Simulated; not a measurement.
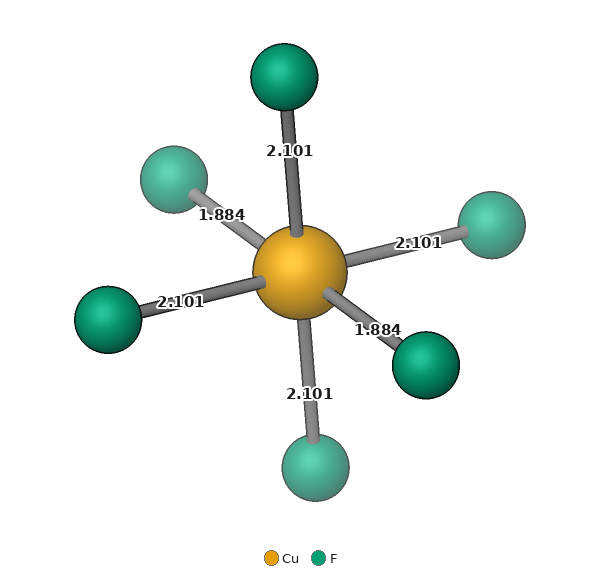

The surroundings of site Cu1 (at 0.000, 0.000, 0.000) in CuF2 in space group P4_2/mnm, with bond lengths in Å.

Origin of the cell: the geometry relaxed with the program, DFT, PAW plane waves, r2scan+U; the starting structure was generated, so it need not be a known form of this composition.

```
CELL_PARAMETERS angstrom
4.52779 0.00000 0.00000
0.00000 4.52779 0.00000
0.00000 0.00000 3.27446
ATOMIC_POSITIONS crystal
Cu 0.00000 0.00000 0.00000
Cu 0.50000 0.50000 0.50000
F 0.29425 0.29425 0.00000
F 0.70575 0.70575 0.00000
F 0.79425 0.20575 0.50000
F 0.20575 0.79425 0.50000
```

Bond valence s = exp((R0 − d)/b), R0 fitted to published crystal structures with b = 0.37 Å; R0 in Å: Cu2+–F 1.601.

Calculate the bond-valence sum of Cu1 from the bonds drawn.

2 × 0.465 + 4 × 0.259 = 1.97 v.u., against a formal valence of 2: a close match.

And over the whole structure?

```tsv
site	x, y, z	formal valence	bond-valence sum	difference
Cu1	0.000, 0.000, 0.000	+2	2.01	0.01
F1	0.294, 0.294, 0.000	−1	1.01	0.01
```

These sums include all anions within 5 Å. The global instability index (root mean square of the differences over all atoms) is 0.01 v.u.: little strain.

Time and hardware: the run behind this (6 atoms in its input) took 3.2 min on 2 threads of AMD EPYC 7R43 (Zen 3), with a peak memory of 0.8 GiB. The command was `dft run input.yaml --threads 2 --pin off --max-ram 4096MiB --backend cpu --events-out ev --progress --plain --runs-dir out`. The host was shared, so the time is rough. The program was a development build.
